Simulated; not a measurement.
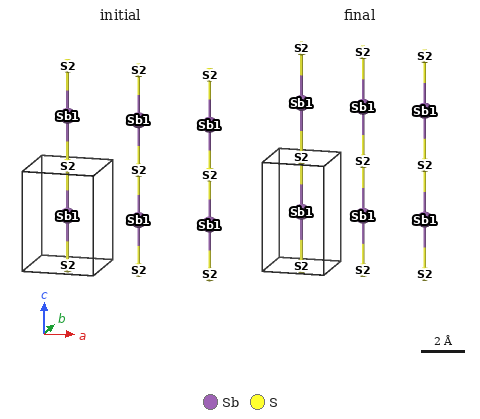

The structure of a crystal of SbS (a generated structure, set up in P4/mmm) (coarse preliminary run) before (left) and after (right) a relaxation, at one scale.

Style: ball-and-stick. Shown: the cell of the calculation, repeated 3 × 1 × 2 with one cell outlined, slightly off an axis.

The calculation used DFT PBE, scalar-relativistic, plane waves, PAW. Set-up: plane-wave cutoff 420 eV; k-point mesh 6 × 6 × 4; occupations gaussian; smearing width 0.1 eV; no spin polarisation; cell and atoms relaxed; force threshold 0.04 eV/Å; at most 70 steps.

Q: What changed between the two?

A: No atom moves by more than 0.005 Å relative to the cell. Cell: a = b 3.500 → 3.035 Å (−13.3 %), c 4.870 → 5.315 Å (+9.1 %). Volume −18.0 %. Among the contacts that change: Sb1–S2 2.435 → 2.657 Å. The space group stays P4/mmm (No. 123). Over 5 accepted moves (7 points after the start) the energy falls by 147 meV per atom. All forces vanish by symmetry, so only the cell relaxes. Pressure: −0.10 GPa at the start and 0.06 GPa at the end. The line search rejected the trial step at point 4 of the run, counted from 0. The SCF was repeated once at an unchanged geometry on a basis and grid sized afresh for the cell, which shifted the energy by 0.4 meV per atom at most.

Run time: the PBE cell relaxation behind this (2 atoms in its input) took 19 s of wall time on one thread of AMD EPYC (Zen 3), with a peak memory of 0.36 GiB. Launch command: `dft run input.yaml --threads 1 --pin off --max-ram 2560MiB --backend cpu --events-out ev --progress --plain --runs-dir out`. The host was shared with other jobs. The program was a development build.
